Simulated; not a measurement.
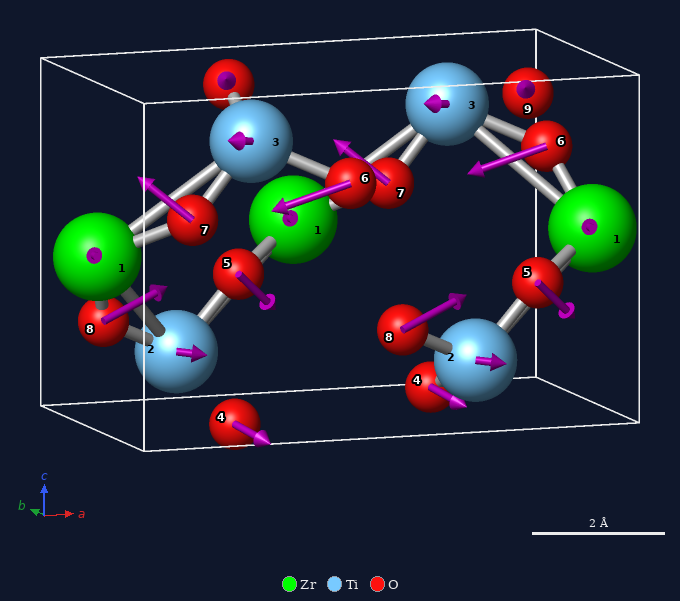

A relaxation of crystalline ZrTi2O6 (a generated structure, set up in C2) (coarse preliminary run). The starting structure is drawn; purple arrows show the displacements (the part carried along by the change of the cell is left out), magnified 2 times.

The picture is a ball-and-stick view of the conventional cell (2 times the calculation's cell), seen slightly off an axis. Lengths and directions refer to the drawn axes.

These are results of DFT PBE, scalar-relativistic, plane waves, PAW, not measurements. (plane-wave cutoff 420 eV; k-point mesh 6 × 6 × 4; occupations gaussian; smearing width 0.1 eV; collinear spin; cell and atoms relaxed; force threshold 0.04 eV/Å; at most 70 steps)

Q: Which element moves most?

A: Oxygen: up to 0.64 Å, against 0.24 Å for titanium.

Q: Describe the change and its energy.

A: The energy falls by 26.800 eV per cell of the calculation in 19 accepted moves (23 points after the start). Largest force component: 19 eV/Å at the start, 0.016 eV/Å at the end. Pressure: 175.19 GPa at the start and 0.10 GPa at the end. At 4 points the geometry stayed and the basis and grid were re-selected for the new cell (energy shift of 0.508 eV per cell of the calculation at most each time). The largest moves relative to the cell, 0.64 Å, are those of O6 and O8. O8 goes along [2 1 1]. By element the largest moves are O 0.64 Å, Ti 0.24 Å, Zr 0.16 Å. The volume changes by +93.7 %, with a 8.024 → 10.406 Å (+29.7 %), b 4.633 → 5.759 Å (+24.3 %), c 5.370 → 6.452 Å (+20.2 %), β 90.0° → 88.9°. Among the contacts that change: Zr1–Ti2 2.952 → 3.710 Å, Zr1–Ti2 (another image) 2.952 → 3.673 Å, Ti2–Ti3 2.952 → 3.557 Å, Zr1–O6 1.516 → 1.965 Å. Among the angles between lasting bonds that change: Zr1–O6–Ti3 137.9° → 157.9°, Ti2–O4–Ti3 137.9° → 154.5°, Zr1–O5–Ti2 137.9° → 152.1°. The space group stays C2 (No. 5). The program noted that the starting moments weren't kept. Cost: 11 min on 4 threads of Intel(R) Xeon(R) Platinum 8488C (Sapphire Rapids), with other jobs on the host, peak memory 1.4 GiB.
